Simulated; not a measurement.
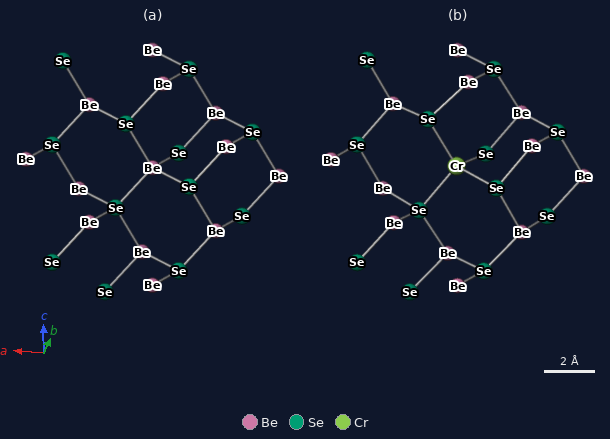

Left: perfect BeSe. Right: the same region with one point defect, after relaxing the atoms in a supercell of 64 sites. A ball-and-stick model of the atoms within 6.0 Å of one point, in a slice 4.2 Å thick across the line of sight, seen from a free direction.

Level of theory: DFT, PBEsol, PAW, plane waves. (plane-wave cutoff 420 eV; k-point mesh 1 × 1 × 1; mesh shifted by (0.25, 0.25, 0.25); collinear spin) Fermi-Dirac smearing of 0.01 eV. A uniform background neutralises the charged cell. The axes drawn are those of the host's conventional cell.

Q: Which defect is it?

A: A beryllium atom is replaced by chromium.

The charge state of the cell is +1.

Q: What does the relaxation do around it?

A: In the host the Be atom has 4 Se at 2.22 Å; the Cr atom ends with 4 Se at 2.36 to 2.38 Å. Of the host's atoms, a selenium atom moves furthest from its site, by 0.24 Å. The Cr atom itself moves about 0.08 Å from where it was put, the exact value depending on how a shift of the host is counted. The cell's net moment is 3.00 μB.

Limits of the set-up: the cell is charged, on a uniform background, and energies carry no finite-size correction.

The PBEsol relaxation behind this (64 atoms in its input) took 6.6 s (wall time) on one NVIDIA GB200 GPU, with 8 threads of Arm Neoverse V2. Launch command: `dft run in.yaml --threads 8 --pin off --max-ram 118750MiB --runs-dir r --events-out ev --progress --plain --backend cuda --devices 0, --max-vram 170GiB`. The machine was shared, so the time is rough. The program was a development build.
